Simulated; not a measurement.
BN: geometry relaxation (part 2 of 2)

Continued. System: BN (2 atoms in the cell). Method: DFT, LDA, dispersion d4, plane waves, PAW, no spin polarisation; cutoff 420 eV, 13×13×13 k-mesh, Fermi–Dirac smearing of 0.02 eV. The structure was built on a prototype by a generator; it need not be a known phase.

Geometry of the input (Å; fractional positions):
```
0.0000  2.1544  2.1544
2.1544  0.0000  2.1544
2.1544  2.1544  0.0000
B  0.0000  0.0000  0.0000
N  0.2500  0.2500  0.2500
```

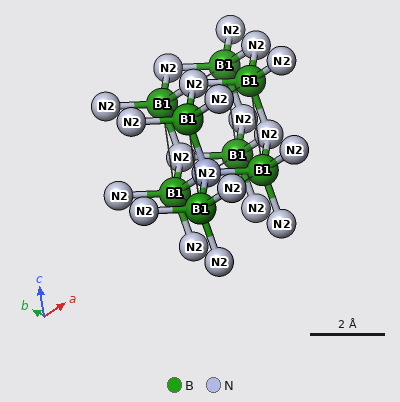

Figure 1. The geometry at step 4 of the log (ball-and-stick view of the cell of the calculation, seen slightly off an axis; neighbours outside the cell are drawn fainter; atoms are numbered from 1 in the order of the input).

**The program's output, continued**
```
SCF iter   1: F=—  HF=-526.960126 eV  |F-HF|=—  |Δ(HF+E_count)|=         —  Δρ=1.22e-3  dr2=2.15e-5  ethr=1.87e-7  ⟨swp⟩=6.4  Hψ=5434  notcnv=0
preconditioner: auto → none  [insulator: Δε(μ)=4.482 eV  Ē_g=20.424 eV  σ=0.020 eV  W_gap=1.00  n_scr=0 (ndim 8)  ℏωp=31.2 eV  f_vac=0.000  D(μ)=0.00/eV (n_scr^D=0)  ε∞_Penn≈3.3]
iter 2 solved again at ethr=1.47e-8 eV; its pass at ethr=1.87e-7 eV (dr2=1.18e-6 eV) is discarded
SCF iter   2: F=—  HF=-526.960136 eV  |F-HF|=—  |Δ(HF+E_count)|=   9.64e-6  Δρ=1.47e-4  dr2=1.18e-6  ethr=1.47e-8  ⟨swp⟩=2.0  Hψ=2326  notcnv=0
SCF iter   3: F=—  HF=-526.960135 eV  |F-HF|=—  |Δ(HF+E_count)|=   4.73e-7  Δρ=6.17e-6  dr2=3.10e-9  ethr=1.47e-8  ⟨swp⟩=2.0  Hψ=1008  notcnv=0
SCF iter   4: F=—  HF=-526.960135 eV  |F-HF|=—  |Δ(HF+E_count)|=  8.27e-10  Δρ=6.66e-7  dr2=2.86e-11  ethr=3.88e-11  ⟨swp⟩=2.9  Hψ=1159  notcnv=0
SCF iter   5: F=-526.960135 eV  HF=-526.960135 eV  |F-HF|=2.27e-13  |Δ(HF+E_count)|=  5.46e-12  Δρ=6.08e-8  dr2=2.15e-13  ethr=1.00e-12  ⟨swp⟩=2.2  Hψ=1032  notcnv=0
SCF 8 converged in 5 iterations: F = -526.960135 eV  dr2 = 2.15e-13
  Residual-converged pass: ⟨swp⟩=4.0  Hψ=1661  notcnv=0  max |occ|·‖R‖ = 8.8e-9 eV (tolerance 1.0e-8 eV)  dr2=2.48e-13  dr2_onsite=2.00e-14  max |Δocc| = 0.0e0
relax step   8: F+E_penalty+E_count = -526.96013529 eV  Δ(F+E_penalty+E_count) = +8.985e-3 eV  max|allowed force component| = 7.980e-17 eV/Å  Δτ_max = 0.0000 Å  P = -1.181 GPa  Ω = 11.345 Å³  stress off target by 1.18e0 GPa  SCF on the basis re-selected at this cell (its energy is not comparable with the rows above)  (5 SCF iters)
basis re-selected at this cell: Δ(F+E_penalty+E_count) = +8.985e-3 eV, ΔP = -1.173 GPa vs the last step (what re-selecting the basis moved, of the pressure what is left beyond the Pulay correction that the steps carried, after the strain that the cell walked since its last selection, with what the two solves' SCF thresholds leave and, on support functions, any second-order correction that the steps lacked; it is no measure of the basis error at this ecutwfc). The dense FFT grid was sized anew with the basis: this SCF ran on 18×18×18 points, the steps before it on 24×24×24, so part of this shift can come from that change (see relax.cell in the input reference). This SCF's stress stands 1.18e0 GPa from its target on what of the cell is left free (relax.cell.stress_tol is 5.00e-2 GPa) and its largest allowed force component is 7.98e-17 eV/Å (relax.f_tol is 5.00e-3 eV/Å): not within both, so this SCF does not close the relaxation
Crystal: 2 atoms, lattice volume = 11.313 Å³
iter 1 solved again at ethr=2.53e-6 eV; its pass at ethr=1.00e-1 eV (dr2=2.02e-4 eV) is discarded
SCF iter   1: F=—  HF=-526.960539 eV  |F-HF|=—  |Δ(HF+E_count)|=         —  Δρ=7.64e-4  dr2=5.56e-5  ethr=2.53e-6  ⟨swp⟩=3.9  Hψ=2796  notcnv=0
preconditioner: auto → none  [insulator: Δε(μ)=4.494 eV  Ē_g=20.466 eV  σ=0.020 eV  W_gap=1.00  n_scr=0 (ndim 8)  ℏωp=31.2 eV  f_vac=0.000  D(μ)=0.00/eV (n_scr^D=0)  ε∞_Penn≈3.3]
iter 2 solved again at ethr=4.89e-8 eV; its pass at ethr=6.95e-7 eV (dr2=3.91e-6 eV) is discarded
SCF iter   2: F=—  HF=-526.960519 eV  |F-HF|=—  |Δ(HF+E_count)|=   2.03e-5  Δρ=2.38e-4  dr2=3.94e-6  ethr=4.89e-8  ⟨swp⟩=2.0  Hψ=2279  notcnv=0
SCF iter   3: F=-526.960517 eV  HF=-526.960517 eV  |F-HF|=1.14e-9  |Δ(HF+E_count)|=   1.74e-6  Δρ=4.79e-6  dr2=1.85e-9  ethr=4.89e-8  ⟨swp⟩=2.0  Hψ=1008  notcnv=0
SCF 9 converged in 3 iterations: F = -526.960517 eV  dr2 = 1.85e-9
  Residual-converged pass: ⟨swp⟩=3.0  Hψ=1324  notcnv=0  max |occ|·‖R‖ = 8.9e-6 eV (tolerance 9.4e-6 eV)  dr2=2.15e-9  dr2_onsite=1.13e-10  max |Δocc| = 0.0e0
  greatest PAW one-centre occupation: 0.784 electrons in one spin orbital (limit 2), on the N atom at site 1 (counted from 0), in its partial waves of l = 0
relax step   9: F+E_penalty+E_count = -526.96051730 eV  Δ(F+E_penalty+E_count) = -3.820e-4 eV  max|allowed force component| = 1.261e-16 eV/Å  Δτ_max = 0.0000 Å  P = +0.021 GPa  Ω = 11.313 Å³  energy of the carried Pulay correction = +2.668e-4 eV  (3 SCF iters, dr2 threshold 2.00e-7 eV, accepted)
iter 1 solved again at ethr=8.85e-8 eV; its pass at ethr=1.00e-1 eV (dr2=7.08e-6 eV) is discarded
SCF iter   1: F=—  HF=-526.960324 eV  |F-HF|=—  |Δ(HF+E_count)|=         —  Δρ=2.10e-5  dr2=9.29e-9  ethr=8.85e-8  ⟨swp⟩=6.9  Hψ=5699  notcnv=0
preconditioner: auto → none  [insulator: Δε(μ)=4.487 eV  Ē_g=20.464 eV  σ=0.020 eV  W_gap=1.00  n_scr=0 (ndim 8)  ℏωp=31.2 eV  f_vac=0.000  D(μ)=0.00/eV (n_scr^D=0)  ε∞_Penn≈3.3]
iter 2 solved again at ethr=3.79e-12 eV; its pass at ethr=1.16e-10 eV (dr2=3.03e-10 eV) is discarded
SCF iter   2: F=—  HF=-526.960324 eV  |F-HF|=—  |Δ(HF+E_count)|=   3.91e-9  Δρ=2.32e-6  dr2=3.25e-10  ethr=3.79e-12  ⟨swp⟩=2.6  Hψ=2284  notcnv=0
SCF iter   3: F=-526.960324 eV  HF=-526.960324 eV  |F-HF|=4.09e-12  |Δ(HF+E_count)|=  1.14e-10  Δρ=2.72e-7  dr2=4.76e-12  ethr=3.79e-12  ⟨swp⟩=2.2  Hψ=1029  notcnv=0
SCF 10 converged in 3 iterations: F = -526.960324 eV  dr2 = 4.76e-12
  Residual-converged pass: ⟨swp⟩=4.2  Hψ=1696  notcnv=0  max |occ|·‖R‖ = 9.9e-9 eV (tolerance 1.0e-8 eV)  dr2=5.31e-12  dr2_onsite=4.65e-13  max |Δocc| = 0.0e0
relax step  10: F+E_penalty+E_count = -526.96032448 eV  Δ(F+E_penalty+E_count) = +1.928e-4 eV  max|allowed force component| = 8.211e-17 eV/Å  Δτ_max = 0.0000 Å  P = -0.005 GPa  Ω = 11.313 Å³  stress off target by 5.29e-3 GPa  SCF on the basis re-selected at this cell (its energy is not comparable with the rows above)  (3 SCF iters)
```

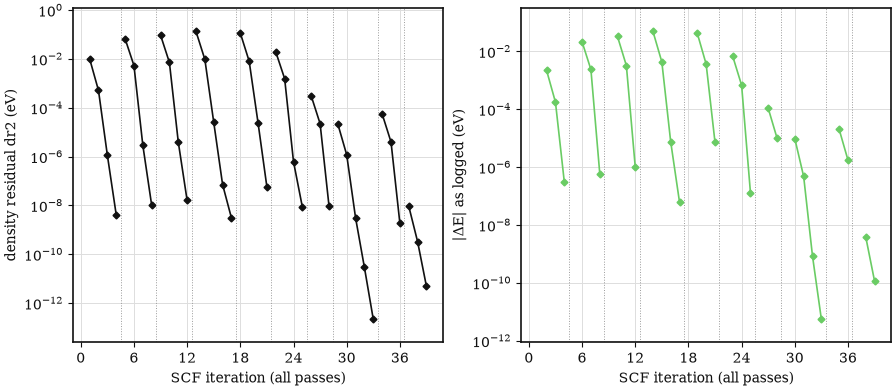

Figure 2. Convergence of the self-consistent field: density residual dr2 and size of the energy change against the SCF iteration. The dotted lines part the SCF passes of the relaxation: geometry steps, rejected trials and re-solves on a re-selected basis. The 10 passes take 3 to 5 iterations each, 39 in all.

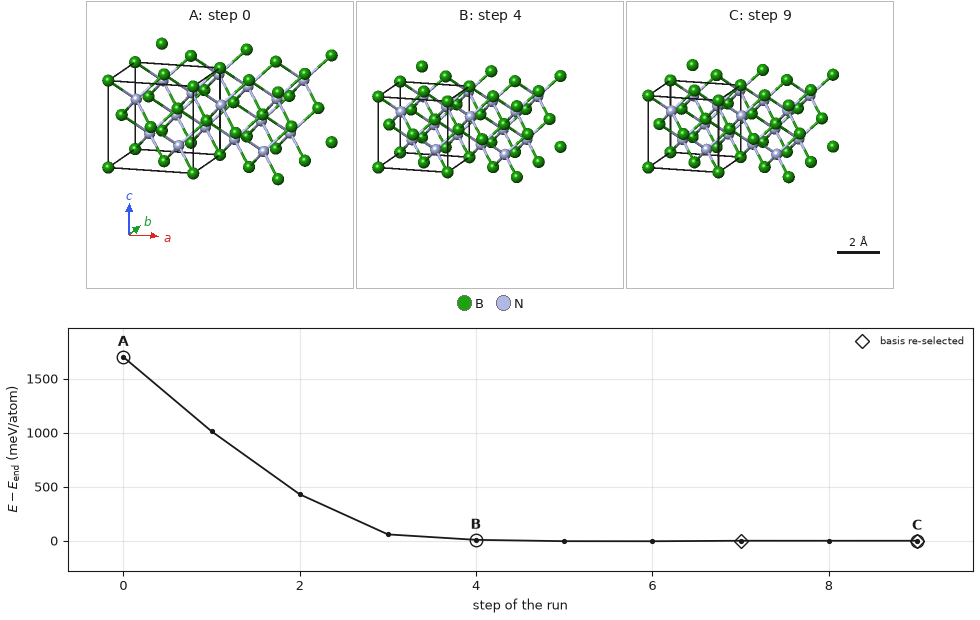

Figure 3. Frames of the relaxation (ball-and-stick view of the cell 4 times as large as that of the calculation, set on its symmetry axes, repeated 2 × 2 × 1, seen slightly off an axis) above the curves, on which the letters mark them (the first geometry is step 0 here and step 1 in the log).

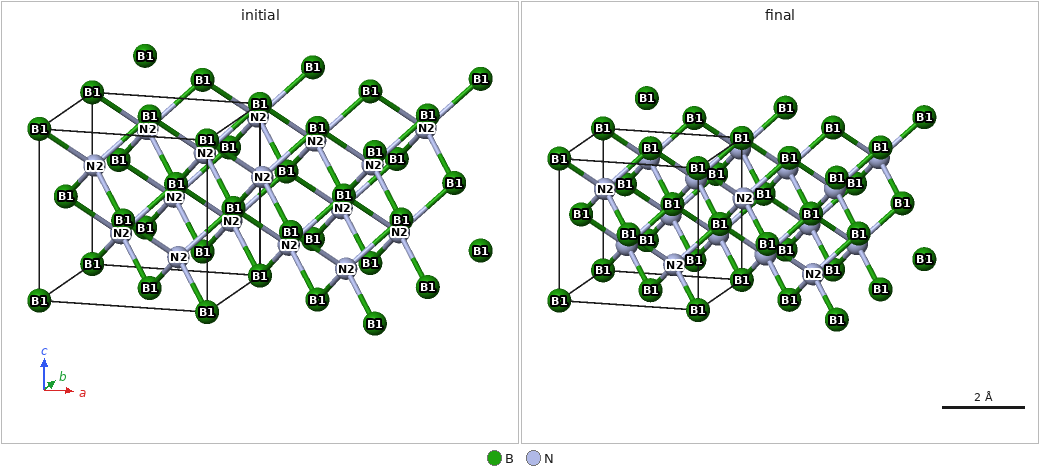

Figure 4. Before (left) and after (right) the relaxation, at one scale (ball-and-stick view of the cell 4 times as large as that of the calculation, set on its symmetry axes, repeated 2 × 2 × 1, seen slightly off an axis). The atoms keep their places relative to the cell (all moves are under 0.005 Å). The drawn cell changes as follows: a = b = c 4.309 → 3.564 Å (−17.3 %); the volume changes by −43.4 %. Among the contacts that change: B1–N2 1.866 → 1.543 Å. The space group stays F-43m (No. 216). Over 7 geometry steps the energy falls by 1701 meV per atom. All forces vanish by symmetry, so only the cell relaxes. Pressure: −74.54 GPa at the start and −0.01 GPa at the end. 1 further SCF at an unchanged geometry re-selected the plane-wave basis for the new cell. The energy change given includes the shifts at the re-selections in mid-walk, which come without any move. A last SCF at the same geometry on a re-selected plane-wave basis shifts the energy by +0.1 meV per atom. (Atoms are counted from 1 in the order of the input.)

```
basis re-selected at this cell: Δ(F+E_penalty+E_count) = +1.928e-4 eV, ΔP = -0.026 GPa vs the last step (what re-selecting the basis moved, of the pressure what is left beyond the Pulay correction that the steps carried, after the strain that the cell walked since its last selection, with what the two solves' SCF thresholds leave and, on support functions, any second-order correction that the steps lacked; it is no measure of the basis error at this ecutwfc). This SCF's stress stands 5.29e-3 GPa from its target on what of the cell is left free (relax.cell.stress_tol is 5.00e-2 GPa) and its largest allowed force component is 8.21e-17 eV/Å (relax.f_tol is 5.00e-3 eV/Å): within both
SCF converged after 3 iterations
Stability not checked: this state was not tested for a lower state beside it, because a direct minimisation reached the state, and no test of it is asked (direct_minimisation; see scf.lower_state_search)
Free energy (F): -526.960324 eV
Harris-Foulkes:  -526.960324 eV  (|F-HF|=4.09e-12)
Internal energy: -526.960324 eV  (E = F + TS)
E sigma→0 (E₀):  -526.960324 eV
Fermi energy:    13.865392 eV
--- Per-component energies (eV) ---
  E_band       = 28.669336
  E_kinetic    = 187.745613
  E_local      = -172.369483  (includes V_loc(G=0)·N_el)
  E_nonlocal   = 58.923233
  E_hartree    = 47.507390
  E_xc         = -93.205580
  E_vxc        = -116.380015  (∫ρ·V_xc dr)
  E_paw        = -191.632671  (= ΣΔE_a)
  E_vpaw       = -24.264921  (= ΣTr[D̂ρ^β])
  E_aug_tail   = 0.000099  (compensation charges beyond the density's cutoff)
  E_ewald      = -363.560252
  E_disp       = -0.494554  (pairwise vdW)
  E_core_change = 0.125878  (= ΣΔE_core)
  E_smearing   = -0.000000  (= −TS)
  E_closure    = 0.000000  (closes the sum)
  Σ components = -526.960324   (vs F -526.960324, Δ=0.00e0)
--- Forces (eV/Å), atoms counted from 1 ---
  atom   1  B      0.00000000    -0.00000000    -0.00000000
  atom   2  N     -0.00000000    -0.00000000    -0.00000000
  max |Σ_I F_I| component: 1.69e-16 eV/Å
--- Stress (GPa, compression-positive) ---
       -0.005289      -0.000000      -0.000000
       -0.000000      -0.005289       0.000000
       -0.000000       0.000000      -0.005289
  P = ⅓ Tr σ = -0.0053 GPa (-0.053 kbar)
--- Band table (eV; the first three rows and the last of 84) ---
  k-point 0: bands = ["-8.9436", "11.6287", "11.6287", "11.6287", "20.5266", "20.5266", "20.5266", "22.7414"]
  k-point 1: bands = ["-8.7939", "10.8244", "11.4648", "11.4648", "20.7736", "20.7736", "20.7750", "23.1775"]
  k-point 2: bands = ["-8.3493", "8.9152", "11.0541", "11.0541", "21.2012", "21.3660", "21.3660", "24.2601"]
  k-point 83: bands = ["-2.7530", "3.5744", "4.3886", "5.2560", "21.1315", "24.9381", "26.1960", "27.5662"]
--- Relaxed structure (8 steps of the walk, 8 accepted, 2 SCFs on fresh bases) ---
  F+E_penalty+E_count = -526.96032448 eV   max|allowed force component| = 8.211e-17 eV/Å   (the final SCF, on the basis selected at the relaxed cell)
  cell:  # Å, volume = 11.3132 Å³
    - [-2.48347617097279e-34, 1.7817686380482785, 1.7817686380482785]
    - [1.7817686380482785, 2.968080701858273e-33, 1.7817686380482785]
    - [1.7817686380482785, 1.7817686380482785, 3.203741651199401e-33]
  atoms:
    - { symbol: B, position: [-1.0536138760696806e-33, 1.0529154874037181e-33, 1.0329386616044145e-33] }
    - { symbol: N, position: [0.25, 0.25, 0.25] }
```

**Trajectory as extended XYZ (Å, eV, eV/Å), 10 frames, from step=1 to step=10**
```
2
Lattice="0.0000 2.1544 2.1544 2.1544 0.0000 2.1544 2.1544 2.1544 0.0000" Properties=species:S:1:pos:R:3:forces:R:3 step=1 energy=-523.55777 pressure_GPa=-74.54
B     0.0000    0.0000    0.0000    0.0000   0.0000   0.0000
N     1.0772    1.0772    1.0772    0.0000   0.0000   0.0000
2
Lattice="0.0000 2.0494 2.0494 2.0494 0.0000 2.0494 2.0494 2.0494 0.0000" Properties=species:S:1:pos:R:3:forces:R:3 step=2 energy=-524.93355 pressure_GPa=-78.29
B     0.0000    0.0000    0.0000    0.0000   0.0000   0.0000
N     1.0247    1.0247    1.0247    0.0000   0.0000   0.0000
2
Lattice="0.0000 1.9444 1.9444 1.9444 0.0000 1.9444 1.9444 1.9444 0.0000" Properties=species:S:1:pos:R:3:forces:R:3 step=3 energy=-526.10010 pressure_GPa=-65.89
B     0.0000    0.0000    0.0000    0.0000   0.0000   0.0000
N     0.9722    0.9722    0.9722    0.0000   0.0000   0.0000
2
Lattice="0.0000 1.8393 1.8393 1.8393 0.0000 1.8393 1.8393 1.8393 0.0000" Properties=species:S:1:pos:R:3:forces:R:3 step=4 energy=-526.84228 pressure_GPa=-32.22
B     0.0000    0.0000    0.0000    0.0000   0.0000   0.0000
N     0.9197    0.9197    0.9197    0.0000   0.0000   0.0000
2
Lattice="0.0000 1.7576 1.7576 1.7576 0.0000 1.7576 1.7576 1.7576 0.0000" Properties=species:S:1:pos:R:3:forces:R:3 step=5 energy=-526.94346 pressure_GPa=20.15
B     0.0000    0.0000    0.0000    0.0000   0.0000   0.0000
N     0.8788    0.8788    0.8788    0.0000   0.0000   0.0000
2
Lattice="0.0000 1.7873 1.7873 1.7873 0.0000 1.7873 1.7873 1.7873 0.0000" Properties=species:S:1:pos:R:3:forces:R:3 step=6 energy=-526.96795 pressure_GPa=-2.70
B     0.0000    0.0000    0.0000    0.0000   0.0000   0.0000
N     0.8937    0.8937    0.8937    0.0000   0.0000   0.0000
2
Lattice="0.0000 1.7834 1.7834 1.7834 0.0000 1.7834 1.7834 1.7834 0.0000" Properties=species:S:1:pos:R:3:forces:R:3 step=7 energy=-526.96912 pressure_GPa=-0.01
B     0.0000    0.0000    0.0000    0.0000   0.0000   0.0000
N     0.8917    0.8917    0.8917    0.0000   0.0000   0.0000
2
Lattice="0.0000 1.7834 1.7834 1.7834 0.0000 1.7834 1.7834 1.7834 0.0000" Properties=species:S:1:pos:R:3:forces:R:3 step=8 energy=-526.96014 pressure_GPa=-1.18
B     0.0000    0.0000    0.0000    0.0000   0.0000   0.0000
N     0.8917    0.8917    0.8917    0.0000   0.0000   0.0000
2
Lattice="0.0000 1.7818 1.7818 1.7818 0.0000 1.7818 1.7818 1.7818 0.0000" Properties=species:S:1:pos:R:3:forces:R:3 step=9 energy=-526.96052 pressure_GPa=0.02
B     0.0000    0.0000    0.0000    0.0000   0.0000   0.0000
N     0.8909    0.8909    0.8909    0.0000   0.0000   0.0000
2
Lattice="0.0000 1.7818 1.7818 1.7818 0.0000 1.7818 1.7818 1.7818 0.0000" Properties=species:S:1:pos:R:3:forces:R:3 step=10 energy=-526.96032 pressure_GPa=-0.01
B     0.0000    0.0000    0.0000    0.0000   0.0000   0.0000
N     0.8909    0.8909    0.8909    0.0000   0.0000   0.0000
```

**Key numbers**

```json
{"quantity": "outcome", "value": "converged"}
{"quantity": "space group (tolerance 0.01 Å)", "value": "F-43m (216)"}
{"quantity": "electrons treated", "value": "8"}
{"quantity": "free energy", "value": "−526.9603 eV"}
{"quantity": "Fermi energy", "value": "13.865 eV"}
{"quantity": "gap on the k-point mesh", "value": "4.49 eV"}
{"quantity": "pressure", "value": "−0.01 GPa"}
{"quantity": "final volume", "value": "11.31 Å³"}
{"quantity": "largest force (length of the vector) at the end", "value": "under 0.001 eV/Å"}
{"quantity": "final cell", "value": "a = 2.520 Å, b = 2.520 Å, c = 2.520 Å, α = 60.00°, β = 60.00°, γ = 60.00°"}
{"quantity": "wall time", "value": "15 s (CPU time 29 s)"}
{"quantity": "peak memory", "value": "0.29 GiB"}
```

Settings noted for this run: hamiltonian.dispersion = "d4", scf.algorithm = "direct_min". Notes on the run: the dispersion correction has no parameters fitted for this combination and takes those fitted for PBE.

Hardware used: 2 threads of Arm Neoverse V1. The host was shared, and the program was a development build.
